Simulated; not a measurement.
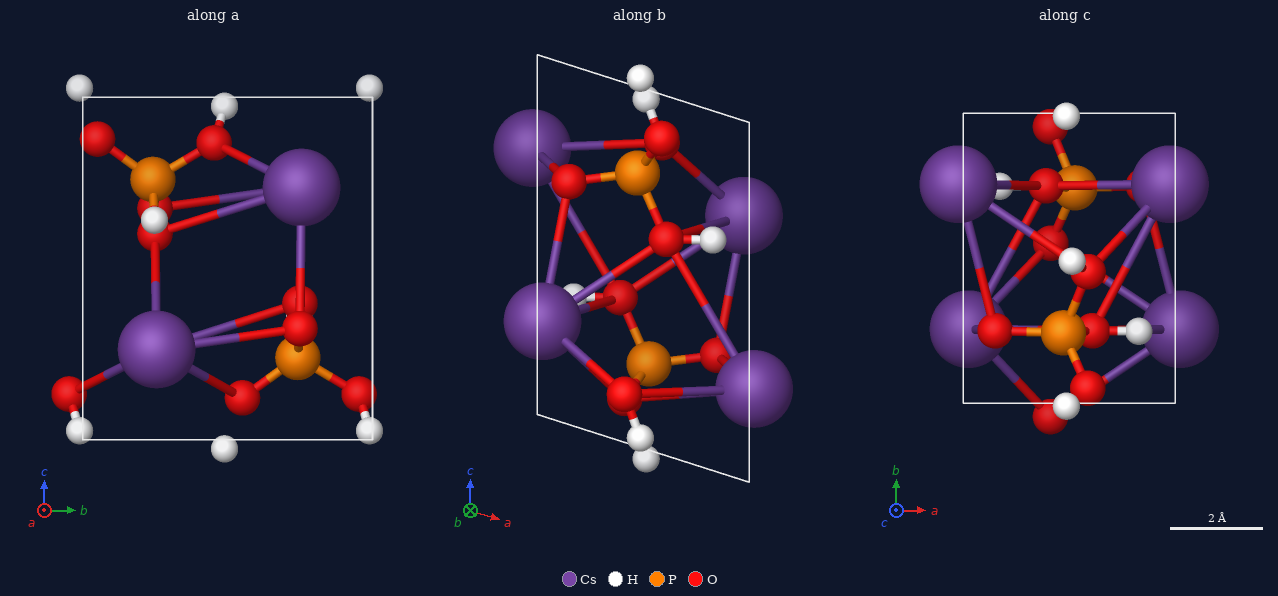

Shown here is a ball-and-stick view of the crystal, taken along the a axis, along the b axis and along the c axis. The conventional unit cell is outlined; an atom on or near a face, edge or corner is repeated at each equivalent position.

Treated as bonds: Cs–O up to 3.93 Å, H–O up to 1.27 Å, O–P up to 2.01 Å (cut-off distances).

Question: Read off the composition.

Answer: CsPH2O4. The cell holds 2 Cs, 2 P, 4 H, 8 O, counting shared atoms by their share.

Question: What are the crystal system and the lattice centring?

Answer: Primitive monoclinic.

Question: Space group?

Answer: P2_1 (No. 4).

Question: What are the neighbours of P?

Answer: Each P has four O in a tetrahedral arrangement at about 1.5 to 1.6 Å.

Question: What are the neighbours of H?

Answer: Each H has one O at about 1.0 Å.

Provenance: a structure as deposited in the Crystallography Open Database. Earlier steps of the study may have refined or changed the cell and positions. It went into a calculation with the program.

Run time: the run behind this (16 atoms in its input) needed 3.2 min (wall time) on one thread of Intel Xeon Platinum 8375C (Ice Lake), with a peak memory of 1.3 GiB. The host was shared, and the program was a development build.
